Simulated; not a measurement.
# CuO: a failed or faulty run and its cure

System: CuO (F-43m, 2 atoms in the cell).
Method of the first run: DFT, PBE, all-electron LAPW.

Text and figures count atoms from 1; the logs count them from 0 in places.

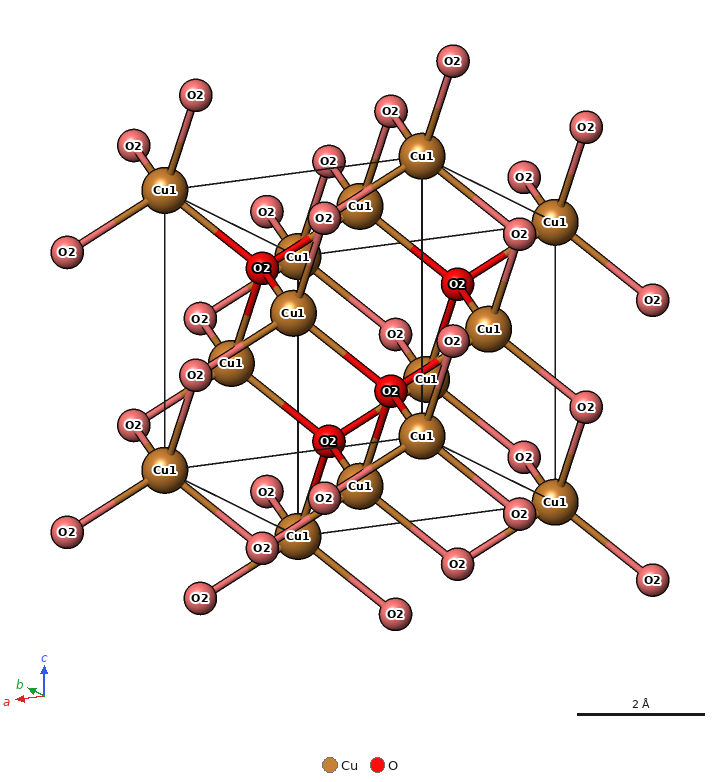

**Figure 1.** The structure (ball-and-stick view of the cell 4 times as large as that of the calculation, set on its symmetry axes, seen at an oblique angle; neighbours outside the cell are drawn fainter; atoms are numbered from 1 in the order of the input). Near neighbours in the crystal (not all of them lie inside the picture): Cu has 4 O at 1.98 Å; O has 4 Cu at 1.98 Å.

### The input, the first run
```yaml
crystal:
  lattice:
    - [0.0, 2.2841972845, 2.2841972845]
    - [2.2841972845, 0.0, 2.2841972845]
    - [2.2841972845, 2.2841972845, 0.0]
  atoms:
    - { symbol: Cu, position: [0.0, 0.0, 0.0] }
    - { symbol: O, position: [0.25, 0.25, 0.25] }
kpoints:
  mp_grid: { grid: [16, 16, 16] }
scf:
  occupations: { method: fermi_dirac, width: 0.05 }
  max_iter: 100
hamiltonian:
  xc: pbe
  pseudopotentials: { kind: all_electron, lapw: { basis_error: 0.001 } }
output:
  forces: true
  stress: true
  eigenvalues: true
magnetization:
  spin_polarized: "yes please"
```

Launched with:
```bash
dft run input.yaml --threads 1 --pin off --max-ram 2048MiB --backend cpu --events-out ev --progress --plain --runs-dir out
```

Hardware: 1 thread of AMD EPYC (Zen 3), 64 GiB of memory available, shared host.

### Output (the first run)
```
Error: YAML parse error: error: line 22 column 19: invalid boolean (strict mode expects true/false)
  --> <input>:22:19
   |
20 |   eigenvalues: true
21 | magnetization:
22 |   spin_polarized: "yes please"
   |                   ^ invalid boolean (strict mode expects true/false)
```

What went wrong, and how is the input to be mended?

A setting was made wrong on purpose: a value of the wrong type (`magnetization.spin_polarized`). The program refused the input: “YAML parse error: error: line 22 column 19: invalid boolean (strict mode expects true/false) --> <input>:22:19 | 20 | eigenvalues: true 21 | magnetization: 22 | spin_polarized: "yes please" | ^ invalid boolean (strict mode expects true/false)”

A run of the same system that converges differs from this input as follows (lines with − go, lines with + come):
```diff
-  max_iter: 100
-magnetization:
-  spin_polarized: "yes please"
```

### Output, shortened to warnings, some set-up lines, iterations and results (the second run)
```
Basis set: ecut = 426.49273596075335 eV, 531 PW (Γ), exchange–correlation at level 2
Symmetry: 24 space group operations
k-points: 145 of 4096 (time reversal used)
Initial density: superposition of atomic densities (chi_scale 0.1, normalization cell, long waves kept (reshape's long-wave potential 0.00 eV rms))
[...]
SCF iter   1: F=—  HF=-47084.070082 eV  |F-HF|=—  |Δ(HF+E_count)|=         —  Δρ=1.49e-1  dr2=6.25e0  ethr=2.31e-2  ⟨swp⟩=2.0  Hψ=16306  notcnv=0
SCF iter   2: F=—  HF=-47082.312792 eV  |F-HF|=—  |Δ(HF+E_count)|=    1.76e0  Δρ=9.99e-2  dr2=2.81e0  ethr=2.31e-2  ⟨swp⟩=2.0  Hψ=7685  notcnv=0
SCF iter   3: F=—  HF=-47081.279208 eV  |F-HF|=—  |Δ(HF+E_count)|=    1.03e0  Δρ=3.82e-2  dr2=4.03e-1  ethr=1.04e-2  ⟨swp⟩=2.0  Hψ=7828  notcnv=0
SCF iter   4: F=—  HF=-47081.025318 eV  |F-HF|=—  |Δ(HF+E_count)|=   2.54e-1  Δρ=9.61e-3  dr2=2.33e-2  ethr=8.62e-5  ⟨swp⟩=2.0  Hψ=13032  notcnv=0
SCF iter   5: F=—  HF=-47081.034402 eV  |F-HF|=—  |Δ(HF+E_count)|=         —  Δρ=3.06e-3  dr2=2.54e-3  ethr=8.62e-5  ⟨swp⟩=2.3  Hψ=7870  notcnv=0
SCF iter   6: F=—  HF=-47081.033777 eV  |F-HF|=—  |Δ(HF+E_count)|=   6.25e-4  Δρ=5.66e-4  dr2=8.57e-5  ethr=9.42e-6  ⟨swp⟩=2.0  Hψ=7224  notcnv=0
SCF iter   7: F=—  HF=-47081.033775 eV  |F-HF|=—  |Δ(HF+E_count)|=   2.45e-6  Δρ=3.87e-5  dr2=2.68e-7  ethr=3.17e-7  ⟨swp⟩=2.2  Hψ=7248  notcnv=0
SCF iter   8: F=-47081.033775 eV  HF=-47081.033775 eV  |F-HF|=7.22e-9  |Δ(HF+E_count)|=   6.72e-7  Δρ=6.68e-6  dr2=7.01e-9  ethr=9.91e-10  ⟨swp⟩=3.0  Hψ=8005  notcnv=0
SCF 1 converged in 8 iterations: F = -47081.033775 eV  dr2 = 7.01e-9
SCF converged after 8 iterations
Free energy (F): -47081.033775 eV
Harris-Foulkes:  -47081.033775 eV  (|F-HF|=7.22e-9)
Internal energy: -47081.012253 eV  (E = F + TS)
E sigma→0 (E₀):  -47081.023014 eV
Entropy (-TS):   -0.021522 eV (-10.761 meV/atom)
Fermi energy:    9.184763 eV
--- Per-component energies (eV) ---
  E_band       = -1482.338413
  E_kinetic    = 47849.931437
  E_xc         = -2070.979494
  E_electrostatic = -92859.964196  (all electrons and nuclei)
  E_smearing   = -0.021522  (= −TS)
  E_closure    = 0.000000  (closes the sum)
  E_atoms      = -47071.435960  (free atoms, spherical and without spin; not in F)
  Σ components = -47081.033775   (vs F -47081.033775, Δ=0.00e0)
  Basis errors (estimates in eV, not in F): energy 4.3e-4 per atom: plane waves 3.9e-4 (2.3e-4 summed), levels above the bands 3.6e-124, relativity 1.3e-7, radial functions 3.7e-5, core shells 3.9e-9; eigenvalues (radial functions only) 5.5e-6; not estimated: angular momenta, meshes, grids; target …
--- Forces (eV/Å), atoms counted from 1 ---
  atom   1  Cu    -0.00000000     0.00000000    -0.00000000
  atom   2  O      0.00000000    -0.00000000     0.00000000
  max |Σ_I F_I| component: 5.55e-17 eV/Å
--- Stress (GPa, compression-positive) ---
       -3.743710       0.000000      -0.000000
        0.000000      -3.743710       0.000000
       -0.000000       0.000000      -3.743710
  P = ⅓ Tr σ = -3.7437 GPa (-37.437 kbar)
```

### The two runs side by side

```csv
quantity,the first run,the second run
outcome,refused,converged
free energy per atom (eV),–,−23540.5169
pressure (GPa),–,−3.74
volume per atom (Å³),–,11.92
largest force (eV/Å),–,0.000
SCF iterations,–,8
irreducible k-points,–,145
plane waves at Γ,–,531
```

Notes on the second run: The run has no spin polarisation, so a magnetic state may lie lower.
